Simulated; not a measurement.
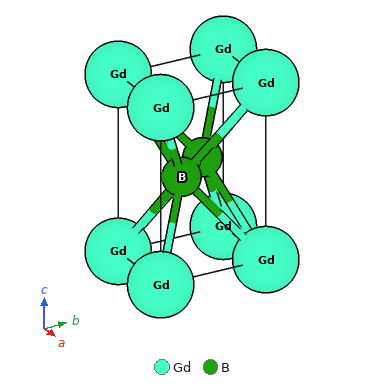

System: GdB₂, space group P6/mmm (No. 191) (cell built by us, not taken from a database). The picture shows the conventional cell.

Input of the run:
```
crystal:
  lattice:
    - [3.2642837386, 0.0, 0.0]
    - [-1.6321418693, 2.8269526428, 0.0]
    - [0.0, 0.0, 3.9056768386]
  atoms:
    - { symbol: Gd, position: [0.0, 0.0, 0.0], spin: 7.67 }
    - { symbol: B, position: [0.3333333333, 0.6666666667, 0.5] }
    - { symbol: B, position: [0.6666666667, 0.3333333333, 0.5] }
basis:
  ecutwfc: 420
  ecutrho_ratio: 4
kpoints:
  mp_grid: { grid: [12, 12, 10] }
hamiltonian:
  xc: pbesol
scf:
  occupations: { method: gaussian, width: 0.15 }
  lower_state_search: "off"
output: {}
magnetization:
  spin_polarized: true
phonons:
  method: fd
  supercell: [2, 2, 2]
  qpath:
    path:
      - [[0.0, 0.0, 0.0], [0.5, 0.0, 0.0], [0.33333333, 0.33333333, 0.0], [0.0, 0.0, 0.0], [0.0, 0.0, 0.5], [0.5, 0.0, 0.5], [0.33333333, 0.33333333, 0.5], [0.0, 0.0, 0.5]]
      - [[0.5, 0.0, 0.5], [0.5, 0.0, 0.0]]
      - [[0.33333333, 0.33333333, 0.5], [0.33333333, 0.33333333, 0.0]]
    npoints: 6
  temperatures: { t_min: 0, t_max: 1000, t_step: 100 }
checkpoint:
  read: start.run
  write: ck
  compress: false
  write_wavefunctions: false
  write_every: 100000
```

Command:
```bash
dft run input.yaml --threads 4 --pin off --max-ram 8192MiB --backend cpu --events-out ev --progress --plain --runs-dir out
```

Computed with an electronic-structure code: plane-wave density functional theory, PAW datasets, Gaussian smearing 0.15 eV: harmonic lattice thermodynamics at fixed volume from displacements in the supercell given; kB is Boltzmann's constant. Level: PBEsol, collinear spin. The state reached is ferromagnetic.

```json
{"setting": "PAW set", "value": "soft_2"}
{"setting": "wave cutoff", "value": "420 eV"}
{"setting": "k mesh of unit cell", "value": "12×12×10"}
{"setting": "supercell", "value": "(2, 2, 2)"}
```

Predict the phonon free energy, phonon entropy and phonon heat capacity against temperature. The temperature takes the values 100, 200, 300, 400, 500, 600, 700, 800, 900, 1000 K.

The phonon free energy falls from 68 meV/atom at temperature 100 K to −205 meV/atom at 1000 K. The phonon entropy rises from 0.598 kB/atom at temperature 100 K to 5.471 kB/atom at 1000 K. The phonon heat capacity rises from 0.880 kB/atom at temperature 100 K to 2.909 kB/atom at 1000 K. The zero point phonon energy is 70.3 meV/atom.

```
temperature (K)  phonon free energy (meV/atom)  phonon entropy (kB/atom)  phonon heat capacity (kB/atom)
            100                             68                     0.598                           0.880
            200                             60                     1.464                           1.692
            300                             43                     2.261                           2.224
            400                             21                     2.944                           2.508
            500                             -7                     3.522                           2.666
            600                            -40                     4.017                           2.760
            700                            -76                     4.448                           2.820
            800                           -116                     4.827                           2.860
            900                           -159                     5.166                           2.889
           1000                           -205                     5.471                           2.909
```

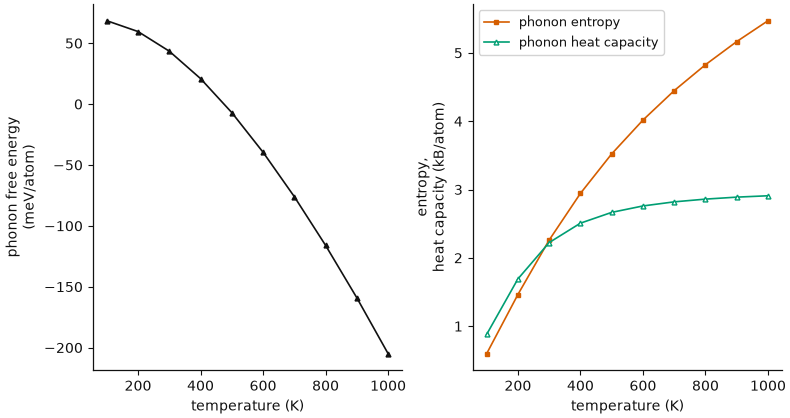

Caveats: a metal or a gap under 0.1 eV, low and unstable modes depend on mesh and smearing.

Time and hardware: the PBEsol phonon run behind this took 2.6 min of wall time on 4 threads of Intel Xeon 6975P-C (Granite Rapids), with a peak memory of 4.2 GiB. The host was shared, so the time is rough. The program was a development build.
